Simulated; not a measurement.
```cif
data_structure
_symmetry_space_group_name_H-M 'P 1'
_symmetry_Int_Tables_number 1
_cell_length_a 7.3980
_cell_length_b 7.3980
_cell_length_c 11.0000
_cell_angle_alpha 90.000
_cell_angle_beta 90.000
_cell_angle_gamma 120.000
_cell_volume 521.38
loop_
_atom_site_label
_atom_site_type_symbol
_atom_site_fract_x
_atom_site_fract_y
_atom_site_fract_z
_atom_site_occupancy
C1 C 0.98398 0.99244 0.08628 1
C2 C 0.20684 0.10287 0.08484 1
C3 C 0.98399 0.32484 0.08627 1
C4 C 0.20685 0.43727 0.08482 1
C5 C 0.98151 0.65740 0.09209 1
C6 C 0.20601 0.76965 0.13014 1
C7 C 0.31858 0.99439 0.09272 1
C8 C 0.53886 0.10285 0.08447 1
C9 C 0.31768 0.32549 0.07986 1
C10 C 0.53984 0.43656 0.07900 1
C11 C 0.31859 0.65749 0.09269 1
C12 C 0.53886 0.76929 0.08446 1
C13 C 0.65155 0.99242 0.08602 1
C14 C 0.87323 0.10326 0.08560 1
C15 C 0.65081 0.32559 0.07948 1
C16 C 0.87358 0.43749 0.08440 1
C17 C 0.65081 0.65852 0.07948 1
C18 C 0.87358 0.76939 0.08440 1
O1 O 0.19239 0.76272 0.26642 1
H1 H 0.33502 0.83598 0.29746 1
```

PAW files of the earlier set (soft_1); the program warned that a starting moment wasn't kept; spin-polarised, but the moments vanished.

All numbers below come from DFT PBE, scalar-relativistic, plane waves, PAW.

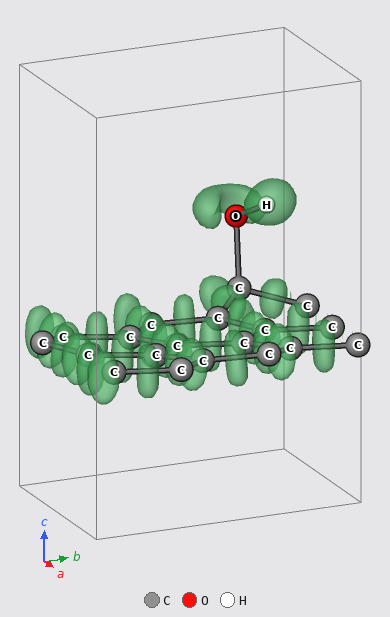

HC18O (slab). Isosurface of the electron localisation function at 0.85 (green), seen slightly off an axis. Core shells and regions of very low density are left out. Sticks mark near contacts.

Core electrons are frozen (PAW), and the valence fields are smoothed inside the atomic spheres.

What do the ELF domains correspond to?

Answer. The surface consists of 27 regions between bonded C–C atoms (shared pairs), one region around a hydrogen nucleus and one lobe on O, pointing away from the bonds (lone pairs, which may merge into one lobe), counted in one cell of 20 atoms. Counts are for one cell; the picture repeats the cell along the surface.

Values along some short contacts:
O–H (0.98 Å): the ELF climbs to about 1 towards the hydrogen, as it does in any bond to H (a covalent bond by its length). C–C (1.41 Å): the ELF peaks at about 0.95 between the atoms: localised, covalent bonding.

The PBE relaxation behind this (20 atoms in its input) took 85 s on 2 threads of Intel Xeon 6975P-C (Granite Rapids), with a peak memory of 0.94 GiB. Command: `dft run input.yaml --threads 2 --pin off --max-ram 5120MiB --backend cpu --events-out ev --progress --plain --runs-dir out`. The host was shared, so the time is rough. The program was a development build.
